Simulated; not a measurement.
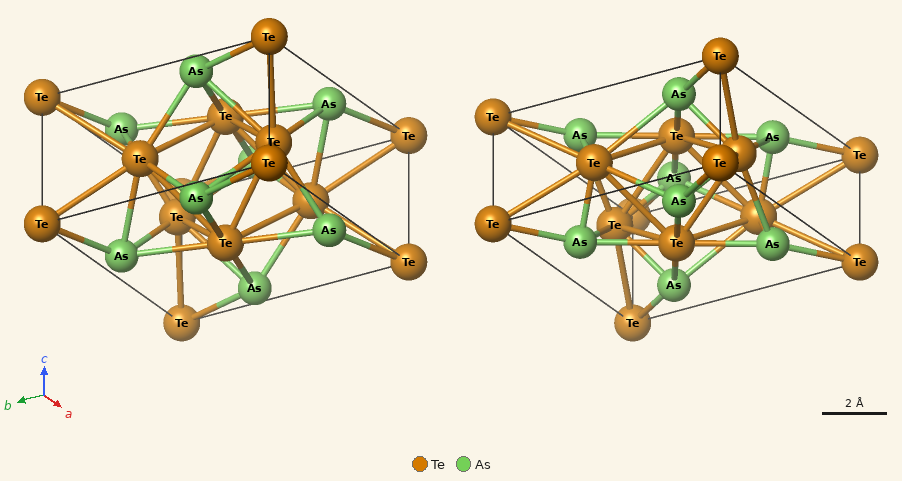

Two geometries of crystalline Te₃As₂ (built on the V3B2-127 type type), drawn at one scale. One is the start of a relaxation, the other its converged end. A ball-and-stick model of the cell of the calculation, seen from a free direction.

Method: DFT, PBEsol, plane waves, PAW. Set-up: plane-wave cutoff 420 eV; k-point mesh 4 × 4 × 6; occupations fermi dirac; smearing width 0.03 eV; no spin polarisation; cell and atoms relaxed; force threshold 0.01 eV/Å; at most 120 steps.

Q: Which one is relaxed?

A: The right one is the relaxed one. The largest moves relative to the cell, 1.02 Å, are those of As atoms. Largest moves by element: As 1.02 Å, Te 0.44 Å. The drawn cell changes as follows: a = b 8.345 → 8.348 Å (0.0 %), c 4.402 → 3.721 Å (−15.5 %); the volume changes by −15.4 %. Near-neighbour distances that change, for instance: As–As 2.610 → 4.653 Å, Te–Te 4.211 → 3.340 Å, As–Te 3.324 → 2.664 Å, As–Te 3.378 → 3.017 Å. The space group stays P4/mbm (No. 127). The energy falls by 3.581 eV per cell of the calculation in 11 accepted moves (13 points after the start). Largest force component: 0.37 eV/Å at the start, 0.0025 eV/Å at the end. Pressure: −8.96 GPa at the start and −0.01 GPa at the end. The line search rejected the trial step at point 9 of the run, counted from 0. At 1 point the geometry stayed and the basis and grid were re-selected for the new cell (energy shift of 5.1 meV per cell of the calculation at most each time). Cost: 2.2 min on 4 threads of Arm Neoverse V2, with other jobs on the host, peak memory 1.2 GiB.
